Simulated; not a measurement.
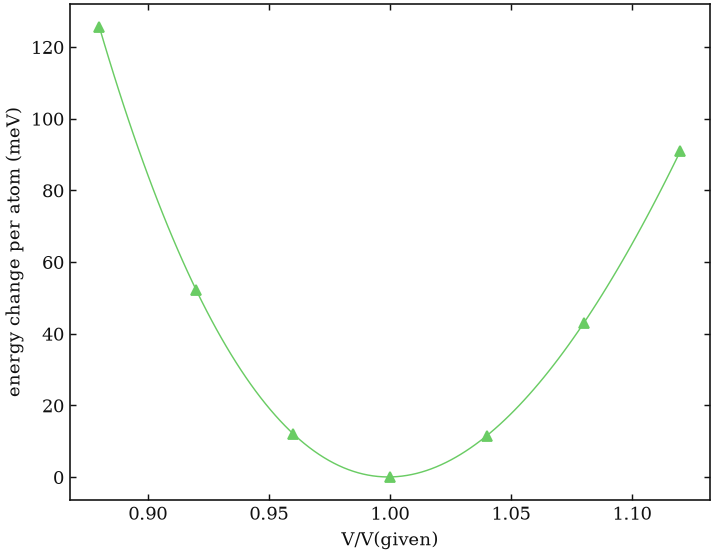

Plotted: energy change per atom against V/V(given).

Calculation: plane-wave DFT, scalar-relativistic PAW made under PBE with cores redone for the functional, no dispersion; the given relaxed cell is scaled uniformly, energy at zero smearing counts from the unscaled cell, pressure at the given Fermi-Dirac smearing is positive in compression. Level: RPBE, no spin polarisation.

### For which of these solids was it computed?
A. Hf, P6_3/mmc (No. 194), 23.3 Å³/atom
B. Rb, Fd-3m (No. 227), 158.8 Å³/atom
C. Ir, P6/mmm (No. 191), 15.2 Å³/atom

A, Hf: energy change per atom from 0 meV to 126 meV, V0 23.29 Å³/atom, B0 101 GPa. The others give: Rb, energy change per atom from 0.00 meV to 7.01 meV, V0 159.9 Å³/atom, B0 0.726 GPa; Ir, energy change per atom from 0 meV to 265 meV, V0 15.14 Å³/atom, B0 307 GPa.

Run times: 21 timed runs behind this (RPBE equation of state; inputs of 2 to 4 atoms) needed 1.7 to 15 s of wall time each (median 5.8 s), on 2 threads (processor not recorded). The program was a development build.
